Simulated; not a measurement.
# Honeycomb AsSb monolayer in a perpendicular field

Aim: how the honeycomb AsSb monolayer screens a field along its normal, and what the field does to its bands. A positive field points along +c.

Method: plane-wave DFT, PBE-D3(BJ), built-in PAW (set soft_1); PAW set soft_1.

### 1. Set-up

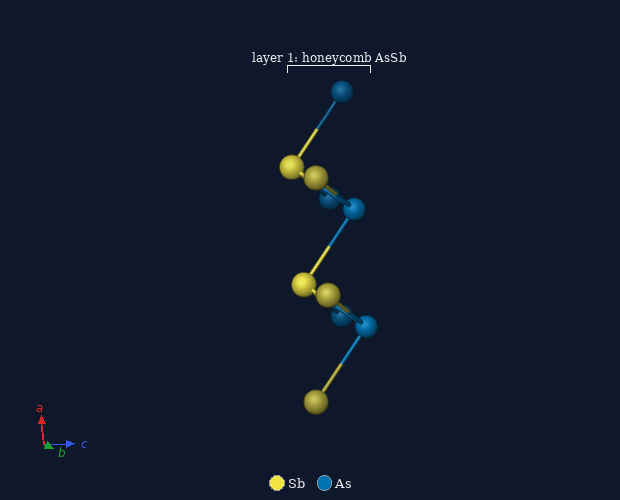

Start, viewed from the side, with the c axis across the page; antimony yellow, arsenic blue. 2×1×1 cells are drawn. Some periodic images of atoms are drawn too.

The cell holds 2 atoms: 1 Sb and 1 As. Its edges and angles: a = 3.860 Å, b = 3.860 Å, c = 34.020 Å, α = 90.0°, β = 90.0°, γ = 120.0°. Vacuum lies along c.

### 2. Relaxation

The starting cell is a guess, so the in-plane lattice and the atoms are relaxed first, with the slab cut off from its images along the normal.

File input.yaml:

```yaml
crystal:
  lattice:
    - [3.86, 0.0, 0.0]
    - [-1.93, 3.3428580586, 0.0]
    - [0.0, 0.0, 34.0199999988]
  atoms:
    - { symbol: Sb, position: [0.6666666667, 0.3333333333, 0.4776601999] }
    - { symbol: As, position: [0.3333333333, 0.6666666667, 0.5223398001] }
  periodic: [true, true, false]
kpoints:
  mp_grid: { grid: [12, 12, 1] }
hamiltonian:
  xc: pbe
  dispersion: d3bj
  pseudopotentials: { kind: paw, paw: { folder: soft_1 } }
scf:
  occupations: { method: fermi_dirac, width: 0.05 }
  convergence: { dr2_threshold: 1.0e-09 }
relax:
  f_tol: 0.004
  max_steps: 90
  cell: {}
output:
  write_potential: true
  write_density: true
  volumetric_format: npy
```

Command:

```bash
$ dft run input.yaml --threads 2 --pin off --max-ram 3072MiB --backend cpu --events-out ev --progress --plain --runs-dir out
```

Numbers of over 12 decimals in the logs are rounded to 6 here.

The program printed:

```text
Warning: relax.cell: scf.convergence.dr2_threshold = 1e-9 eV is looser than the 1.50704089538e-10 eV advised for a relaxation that steers and ends on the stress (1e-10 eV for each atom of the cell: 2, times the square of relax.cell.stress_2d_tol = 0.05 N/m over 11.5 Å (the atoms' height at the walk's start and 5 Å past either face), 4.340e-2 GPa, over a crystal's default 0.05). What an SCF threshold leaves in a stress goes as its square root, and in the free energy as the threshold itself, and one threshold admits the most on a small cell: [figures from the program's tests cut] Set scf.convergence.dr2_threshold to 1.50704089538e-10 eV or tighter. [rest of the remark cut]
Engine: dft, aarch64-unknown-linux-gnu
Pseudopotentials: kind: paw
Pseudopotential: Sb, paw, valence charge 15, recommended cutoff 420 eV (normal), soft_1/Sb.paw
Pseudopotential: As, paw, valence charge 15, recommended cutoff 420 eV (normal), soft_1/As.paw
Functional definition: PBE
  parameter kappa = 0.804
  parameter beta = 0.066725
  exchange = pbe_x(kappa = kappa, mu = beta*pi^2/3)
  correlation = pbe_c(beta = beta)
Crystal: 2 atoms, lattice volume = 438.975 Å³
Basis set: ecut = 420 eV, 8645 PW (Γ), exchange–correlation on 54×54×480 points (8 copies of the dense FFT grid, shifted against one another)
Bands: 19, of which v1, the nominal top of the filled ones, is band 15 counted from 1 (14 counted from 0)
Symmetry: 6 space group operations
Space group: P3m1 (ITA 156), of the structure as read, at distance tolerance 7.6e-5 Å
k-points: 19 of 144 (time reversal used)
Non-local potential: Sb, projectors of the file, l = 0: 2, l = 1: 2, l = 2: 2, l = 3: 1
Non-local potential: As, projectors of the file, l = 0: 2, l = 1: 2, l = 2: 3, l = 3: 1
PAW form: soft (Blöchl's): semilocal exchange-correlation on the pseudo side does not see the compensation charge
PAW one-centre angular grid: Sb, 590 points (default); XC on 64 Gauss nodes
PAW one-centre angular grid: As, 590 points (default); XC on 64 Gauss nodes
Initial density: superposition of atomic densities (neutral atoms: chi_scale 0, normalization atom)
Initial wavefunctions: pseudopotential atomic-orbital guess
Functional: x = pbe(κ = 0.804, μ = 0.219515), c = pbe(β = 0.066725)
iter 1 solved again at ethr=2.48e-3 eV; its pass at ethr=3.10e-3 eV (dr2=7.45e-1 eV) is discarded
SCF iter   1: F=—  HF=-11341.176017 eV  |F-HF|=—  |Δ(HF+E_count)|=         —  Δρ=9.03e-3  dr2=7.59e-1  ethr=2.48e-3  ⟨swp⟩=1.1  Hψ=3364  notcnv=0
preconditioner: auto → Resta (q_TF=auto, 1.745 Å⁻¹)  ε∞=1.4  [insulator: Δε(μ)=1.653 eV  Ē_g=8.757 eV  σ=0.050 eV  W_gap=1.00  n_scr=18 (ndim 8)  ℏωp=5.6 eV  f_vac=0.818  D(μ)=0.00/eV (n_scr^D=0)  ε∞_Penn≈1.4  vacuum switching on, ρ_ref=5.6e-3 e/Å³]
SCF iter   2: F=—  HF=-11341.328163 eV  |F-HF|=—  |Δ(HF+E_count)|=   1.52e-1  Δρ=7.62e-3  dr2=2.33e0  ethr=2.48e-3  ⟨swp⟩=4.8  Hψ=1106  notcnv=0  recentre
SCF iter   3: F=—  HF=-11341.105098 eV  |F-HF|=—  |Δ(HF+E_count)|=   2.23e-1  Δρ=5.69e-3  dr2=2.76e-1  ethr=2.48e-3  ⟨swp⟩=4.6  Hψ=886  notcnv=0
SCF iter   4: F=—  HF=-11341.070134 eV  |F-HF|=—  |Δ(HF+E_count)|=   3.50e-2  Δρ=1.92e-3  dr2=1.23e-2  ethr=9.20e-4  ⟨swp⟩=3.0  Hψ=643  notcnv=0
SCF iter   5: F=—  HF=-11341.069908 eV  |F-HF|=—  |Δ(HF+E_count)|=   2.26e-4  Δρ=2.78e-4  dr2=3.98e-4  ethr=4.09e-5  ⟨swp⟩=3.5  Hψ=627  notcnv=0
SCF iter   6: F=—  HF=-11341.069948 eV  |F-HF|=—  |Δ(HF+E_count)|=   4.01e-5  Δρ=1.11e-4  dr2=2.25e-5  ethr=1.33e-6  ⟨swp⟩=2.7  Hψ=527  notcnv=0
SCF iter   7: F=—  HF=-11341.069967 eV  |F-HF|=—  |Δ(HF+E_count)|=   1.88e-5  Δρ=1.87e-5  dr2=2.73e-6  ethr=7.50e-8  ⟨swp⟩=3.5  Hψ=637  notcnv=0
SCF iter   8: F=—  HF=-11341.069980 eV  |F-HF|=—  |Δ(HF+E_count)|=   1.32e-5  Δρ=5.51e-6  dr2=1.43e-7  ethr=9.11e-9  ⟨swp⟩=3.1  Hψ=601  notcnv=0
SCF iter   9: F=—  HF=-11341.069980 eV  |F-HF|=—  |Δ(HF+E_count)|=   7.85e-8  Δρ=8.44e-7  dr2=7.02e-9  ethr=4.77e-10  ⟨swp⟩=3.6  Hψ=771  notcnv=0
SCF iter  10: F=-11341.069980 eV  HF=-11341.069980 eV  |F-HF|=6.91e-11  |Δ(HF+E_count)|=  2.76e-10  Δρ=3.19e-7  dr2=8.65e-10  ethr=3.33e-12  ⟨swp⟩=11.9  Hψ=2617  notcnv=0
SCF 1 converged in 10 iterations: F = -11341.069980 eV  dr2 = 8.65e-10
  greatest PAW one-centre occupation: 0.999 electrons in one spin orbital (limit 2), on the As atom at site 1 (counted from 0), in its partial waves of l = 2
relax step   1: F+E_penalty+E_count = -11341.06997989 eV  Δ(F+E_penalty+E_count) = +0.000e0 eV  max|allowed force component| = 1.250e-1 eV/Å  Δτ_max = 0.0000 Å  P = -0.575 N/m  Ω = 438.975 Å³  fix = [c, alpha, beta]  reactions: c -0.000 N/m  (10 SCF iters, accepted)
Crystal: 2 atoms, lattice volume = 434.583 Å³
Basis set: ecut = 420 eV, 8477 PW (Γ), exchange–correlation on 54×54×480 points (8 copies of the dense FFT grid, shifted against one another)
Initial density: handed on by an earlier stage of this run
Initial wavefunctions: those handed on with the density
iter 1 solved again at ethr=4.54e-6 eV; its pass at ethr=3.10e-3 eV (dr2=1.36e-3 eV) is discarded
SCF iter   1: F=—  HF=-11341.070310 eV  |F-HF|=—  |Δ(HF+E_count)|=         —  Δρ=4.65e-4  dr2=1.25e-3  ethr=4.54e-6  ⟨swp⟩=3.0  Hψ=2607  notcnv=0
preconditioner: auto → Resta (q_TF=auto, 1.747 Å⁻¹)  ε∞=1.4  [insulator: Δε(μ)=1.536 eV  Ē_g=8.688 eV  σ=0.050 eV  W_gap=1.00  n_scr=18 (ndim 8)  ℏωp=5.6 eV  f_vac=0.825  D(μ)=0.00/eV (n_scr^D=0)  ε∞_Penn≈1.4  vacuum switching on, ρ_ref=5.5e-3 e/Å³]
SCF iter   2: F=—  HF=-11341.069978 eV  |F-HF|=—  |Δ(HF+E_count)|=   3.32e-4  Δρ=2.18e-4  dr2=1.48e-4  ethr=4.16e-6  ⟨swp⟩=3.3  Hψ=722  notcnv=0
SCF iter   3: F=—  HF=-11341.069977 eV  |F-HF|=—  |Δ(HF+E_count)|=   1.47e-6  Δρ=6.86e-5  dr2=5.66e-5  ethr=4.94e-7  ⟨swp⟩=2.7  Hψ=587  notcnv=0
SCF iter   4: F=—  HF=-11341.070005 eV  |F-HF|=—  |Δ(HF+E_count)|=   2.84e-5  Δρ=7.24e-5  dr2=2.50e-4  ethr=1.89e-7  ⟨swp⟩=3.4  Hψ=605  notcnv=0
SCF iter   5: F=—  HF=-11341.069978 eV  |F-HF|=—  |Δ(HF+E_count)|=   2.73e-5  Δρ=8.79e-6  dr2=4.30e-7  ethr=1.89e-7  ⟨swp⟩=2.0  Hψ=418  notcnv=0
SCF iter   6: F=—  HF=-11341.069991 eV  |F-HF|=—  |Δ(HF+E_count)|=   1.31e-5  Δρ=3.30e-6  dr2=5.07e-8  ethr=1.43e-9  ⟨swp⟩=3.9  Hψ=789  notcnv=0
SCF iter   7: F=—  HF=-11341.069991 eV  |F-HF|=—  |Δ(HF+E_count)|=   4.85e-9  Δρ=9.86e-7  dr2=3.00e-9  ethr=1.69e-10  ⟨swp⟩=2.8  Hψ=707  notcnv=0
SCF iter   8: F=-11341.069991 eV  HF=-11341.069991 eV  |F-HF|=4.46e-10  |Δ(HF+E_count)|=   2.33e-9  Δρ=3.41e-7  dr2=7.30e-10  ethr=3.33e-12  ⟨swp⟩=12.4  Hψ=2627  notcnv=0
SCF 2 converged in 8 iterations: F = -11341.069991 eV  dr2 = 7.30e-10
relax step   2: F+E_penalty+E_count = -11341.06999092 eV  Δ(F+E_penalty+E_count) = -1.103e-5 eV  max|allowed force component| = 2.824e-1 eV/Å  Δτ_max = 0.0160 Å  P = -0.007 N/m  Ω = 434.583 Å³  energy of the carried Pulay correction = +7.058e-5 eV  fix = [c, alpha, beta]  (8 SCF iters, rejected (line search))
Crystal: 2 atoms, lattice volume = 436.823 Å³
Basis set: ecut = 420 eV, 8573 PW (Γ), exchange–correlation on 54×54×480 points (8 copies of the dense FFT grid, shifted against one another)
iter 1 solved again at ethr=2.81e-6 eV; its pass at ethr=3.10e-3 eV (dr2=8.44e-4 eV) is discarded
SCF iter   1: F=—  HF=-11341.072605 eV  |F-HF|=—  |Δ(HF+E_count)|=         —  Δρ=3.46e-4  dr2=7.28e-4  ethr=2.81e-6  ⟨swp⟩=2.9  Hψ=2542  notcnv=0
preconditioner: auto → Resta (q_TF=auto, 1.746 Å⁻¹)  ε∞=1.4  [insulator: Δε(μ)=1.474 eV  Ē_g=8.616 eV  σ=0.050 eV  W_gap=1.00  n_scr=18 (ndim 8)  ℏωp=5.6 eV  f_vac=0.824  D(μ)=0.00/eV (n_scr^D=0)  ε∞_Penn≈1.4  vacuum switching on, ρ_ref=5.4e-3 e/Å³]
SCF iter   2: F=—  HF=-11341.072405 eV  |F-HF|=—  |Δ(HF+E_count)|=   2.00e-4  Δρ=1.65e-4  dr2=8.10e-5  ethr=2.43e-6  ⟨swp⟩=3.2  Hψ=650  notcnv=0
SCF iter   3: F=—  HF=-11341.072407 eV  |F-HF|=—  |Δ(HF+E_count)|=   1.97e-6  Δρ=5.17e-5  dr2=4.27e-5  ethr=2.70e-7  ⟨swp⟩=2.6  Hψ=513  notcnv=0
SCF iter   4: F=—  HF=-11341.072421 eV  |F-HF|=—  |Δ(HF+E_count)|=   1.40e-5  Δρ=5.89e-5  dr2=1.53e-4  ethr=1.42e-7  ⟨swp⟩=3.2  Hψ=507  notcnv=0  recentre
SCF iter   5: F=—  HF=-11341.072405 eV  |F-HF|=—  |Δ(HF+E_count)|=   1.58e-5  Δρ=1.02e-5  dr2=3.36e-7  ethr=1.42e-7  ⟨swp⟩=2.0  Hψ=436  notcnv=0
SCF iter   6: F=—  HF=-11341.072416 eV  |F-HF|=—  |Δ(HF+E_count)|=   1.15e-5  Δρ=2.81e-6  dr2=2.13e-8  ethr=1.12e-9  ⟨swp⟩=3.4  Hψ=711  notcnv=0
SCF iter   7: F=-11341.072416 eV  HF=-11341.072416 eV  |F-HF|=4.18e-11  |Δ(HF+E_count)|=   6.10e-9  Δρ=4.02e-7  dr2=7.54e-10  ethr=3.33e-12  ⟨swp⟩=10.9  Hψ=3169  notcnv=0
SCF 3 converged in 7 iterations: F = -11341.072416 eV  dr2 = 7.54e-10
relax step   3: F+E_penalty+E_count = -11341.07241616 eV  Δ(F+E_penalty+E_count) = -2.436e-3 eV  max|allowed force component| = 1.340e-2 eV/Å  Δτ_max = 0.0038 Å  P = -0.371 N/m  Ω = 436.823 Å³  energy of the carried Pulay correction = +3.449e-5 eV  fix = [c, alpha, beta]  reactions: c -0.000 N/m  (7 SCF iters, accepted)
[...]
relax step   4: F+E_penalty+E_count = -11341.07456531 eV  Δ(F+E_penalty+E_count) = -2.149e-3 eV  max|allowed force component| = 2.107e-2 eV/Å  Δτ_max = 0.0024 Å  P = -0.024 N/m  Ω = 431.243 Å³  energy of the carried Pulay correction = +1.247e-4 eV  fix = [c, alpha, beta]  reactions: c -0.000 N/m  (8 SCF iters, accepted)
[...]
relax step   5: F+E_penalty+E_count = -11341.07462216 eV  Δ(F+E_penalty+E_count) = -5.685e-5 eV  max|allowed force component| = 2.204e-3 eV/Å  Δτ_max = 0.0014 Å  P = +0.002 N/m  Ω = 430.560 Å³  energy of the carried Pulay correction = +1.359e-4 eV  fix = [c, alpha, beta]  reactions: c +0.000 N/m  (6 SCF iters, accepted)
Initial wavefunctions: pseudopotential atomic-orbital guess (no wavefunctions were taken with the density)
iter 1 solved again at ethr=8.02e-7 eV; its pass at ethr=3.10e-3 eV (dr2=2.41e-4 eV) is discarded
SCF iter   1: F=—  HF=-11341.074476 eV  |F-HF|=—  |Δ(HF+E_count)|=         —  Δρ=8.15e-6  dr2=1.23e-7  ethr=8.02e-7  ⟨swp⟩=5.5  Hψ=4135  notcnv=0
eigensolver tolerance schedule: the retry pair's looser diagonalisation over-reported the residual by 1951.41 of it (diagonalisation noise at 1.02 of the residual, at the tolerance the schedule requests for it); recorded, not acted on — ethr = c·dr2/N_el stays at c = 1.0e-1
preconditioner: auto → Resta (q_TF=auto, 1.750 Å⁻¹)  ε∞=1.4  [insulator: Δε(μ)=1.402 eV  Ē_g=8.656 eV  σ=0.050 eV  W_gap=1.00  n_scr=18 (ndim 8)  ℏωp=5.7 eV  f_vac=0.824  D(μ)=0.00/eV (n_scr^D=0)  ε∞_Penn≈1.4  vacuum switching on, ρ_ref=5.4e-3 e/Å³]
SCF iter   2: F=—  HF=-11341.074492 eV  |F-HF|=—  |Δ(HF+E_count)|=   1.68e-5  Δρ=2.95e-6  dr2=2.61e-8  ethr=4.11e-10  ⟨swp⟩=4.3  Hψ=940  notcnv=0
SCF iter   3: F=—  HF=-11341.074492 eV  |F-HF|=—  |Δ(HF+E_count)|=   1.21e-8  Δρ=1.92e-6  dr2=7.38e-8  ethr=8.71e-11  ⟨swp⟩=3.7  Hψ=839  notcnv=0
SCF iter   4: F=—  HF=-11341.074492 eV  |F-HF|=—  |Δ(HF+E_count)|=   3.77e-9  Δρ=1.10e-6  dr2=2.13e-8  ethr=8.71e-11  ⟨swp⟩=2.2  Hψ=434  notcnv=0
SCF iter   5: F=—  HF=-11341.074492 eV  |F-HF|=—  |Δ(HF+E_count)|=  9.42e-10  Δρ=4.89e-7  dr2=1.71e-9  ethr=7.11e-11  ⟨swp⟩=1.5  Hψ=381  notcnv=0
SCF iter   6: F=-11341.074492 eV  HF=-11341.074492 eV  |F-HF|=1.73e-10  |Δ(HF+E_count)|=  1.84e-10  Δρ=9.63e-8  dr2=1.63e-11  ethr=3.33e-12  ⟨swp⟩=16.2  Hψ=2945  notcnv=0
SCF 6 converged in 6 iterations: F = -11341.074492 eV  dr2 = 1.63e-11
relax step   6: F+E_penalty+E_count = -11341.07449238 eV  Δ(F+E_penalty+E_count) = +1.298e-4 eV  max|allowed force component| = 2.287e-3 eV/Å  Δτ_max = 0.0000 Å  P = +0.001 N/m  Ω = 430.560 Å³  fix = [c, alpha, beta]  reactions: c +0.000 N/m  stress off target by 1.43e-3 N/m on what of the cell is left free  SCF on the basis re-selected at this cell (its energy is not comparable with the rows above)  (6 SCF iters)
basis re-selected at this cell: Δ(F+E_penalty+E_count) = +1.298e-4 eV, ΔP = -0.000 N/m vs the last step (what re-selecting the basis moved, of the pressure what is left beyond the Pulay correction that the steps carried, after the strain that the cell walked since its last selection, with what the two solves' SCF thresholds leave and, on support functions, any second-order correction that the steps lacked; it is no m [...]
SCF converged after 6 iterations
Free energy (F): -11341.074492 eV
Harris-Foulkes:  -11341.074492 eV  (|F-HF|=1.73e-10)
Internal energy: -11341.074492 eV  (E = F + TS)
E sigma→0 (E₀):  -11341.074492 eV
Entropy (-TS):   -0.000000 eV (-0.000 meV/atom)
Fermi energy:    -4.363951 eV
--- Per-component energies (eV) ---
  E_band       = -835.358783
  E_kinetic    = 258.488563
  E_local      = -51718.228130  (includes V_loc(G=0)·N_el)
  E_nonlocal   = -3.356587
  E_hartree    = 25629.866964
  E_xc         = -168.175774
  E_vxc        = -162.909513  (∫ρ·V_xc dr)
  E_paw        = -6556.896958  (= ΣΔE_a)
  E_vpaw       = -469.087231  (= ΣTr[D̂ρ^β])
  E_aug_tail   = 0.000133  (compensation charges beyond the density's cutoff)
  E_ewald      = 21217.676584
  E_disp       = -0.449286  (pairwise vdW)
  E_smearing   = -0.000000  (= −TS)
  E_closure    = -0.000000  (closes the sum)
  Σ components = -11341.074492   (vs F -11341.074492, Δ=0.00e0)
--- Forces (eV/Å), atoms counted from 1 ---
  atom   1  Sb     0.00000000     0.00000000    -0.00228653
  atom   2  As    -0.00000000    -0.00000000     0.00228712
  max |Σ_I F_I| component: 5.88e-7 eV/Å
--- 2D stress c σ (N/m, compression-positive) ---
        0.001435      -0.000000       0.000000
        0.000000       0.001435      -0.000000
        0.000000      -0.000000       0.000000
  P = ½ c Tr σ = 0.0014 N/m
--- Band table (eV; the first three rows and the last of 19) ---
  k-point 0: bands = [... 11 lower, -11.8772, -5.7526, -5.0373, -5.0373, -3.2150, -1.7101, -1.7101, -0.6267]
  k-point 1: bands = [... 11 lower, -11.8616, -5.8303, -5.7070, -5.2185, -2.6635, -1.8802, -1.5401, -0.5071]
  k-point 2: bands = [... 11 lower, -11.8518, -7.0260, -5.6273, -5.6195, -2.9490, -1.3823, -1.2134, -0.1845]
  k-point 18: bands = [... 11 lower, -13.5421, -9.0243, -7.1766, -6.8094, -3.4354, -1.3759, -0.6620, 2.2642]
  the weakly bound empty levels are not read free of the cell's end (no_gap_told)
--- Relaxed structure (5 steps of the walk, 4 accepted, 1 SCFs on fresh bases) ---
  F+E_penalty+E_count = -11341.07449238 eV   max|allowed force component| = 2.287e-3 eV/Å   (the final SCF, on the basis selected at the relaxed cell)
  cell:  # Å, volume = 430.5602 Å³
    - [3.822825, -1.3757404817528466e-18, 0]
    - [-1.911413, 3.310664, 0]
    - [0, 0, 34.0199999988]
  atoms:
    - { symbol: Sb, position: [0.666667, 0.333333, 0.477662] }
    - { symbol: As, position: [0.333333, 0.666667, 0.522338] }
```

It took 45 s on 2 threads of Arm Neoverse V1, shared host; peak memory 0.62 GiB; 88 s of CPU time.

Relaxation path:

```
step  energy less that of the first step (eV)  largest force component (eV/Å)  volume (Å³)
   1                                   0.0000                          0.1250       438.97
   2                                   0.0000                          0.2824       434.58
   3                                  -0.0024                          0.0134       436.82
   4                                  -0.0046                          0.0211       431.24
   5                                  -0.0046                          0.0022       430.56
  6*                                  -0.0045                          0.0023       430.56
```

Relaxation steps marked * repeat the geometry before them on a plane-wave basis chosen anew for their cell, so energy and pressure can jump there. Relaxation step 2 was tried and not accepted.

Forces are held to the 6 operations that the run works with; a distortion that breaks them can't arise in this run.

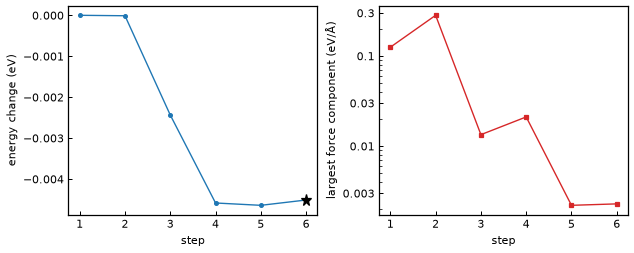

Energy and largest force along the relaxation. Stars mark steps on a basis chosen anew.

```
cell as run  before  after  change
      a (Å)   3.860  3.823  -1.0 %
      b (Å)   3.860  3.823  -1.0 %
```

The relaxed structure:

```xyz
2
Lattice="3.8228 0.0000 0.0000 -1.9114 3.3107 0.0000 0.0000 0.0000 34.0200" Properties=species:S:1:pos:R:3
Sb    1.9114    1.1036   16.2500
As    0.0000    2.2071   17.7700
```

The lattice constant a goes from 3.860 to 3.823 Å.

(Continued in part 2 of 2.)

[Logs are printed without paths, hosts, clocks, repeated set-up lines and the standing remarks that a program may print on its own settings, such as how far it seeks lower states.]

[Hosts, paths, dates, database ids (printed as entryN), source tags and the programs' standing remarks are cut or masked in the printed files.]

[Maps of the electrostatic potential energy from the program leave out the sawtooth potential of an applied field or a dipole correction, so their vacuum need not be flat; planar profiles and work functions include it.]
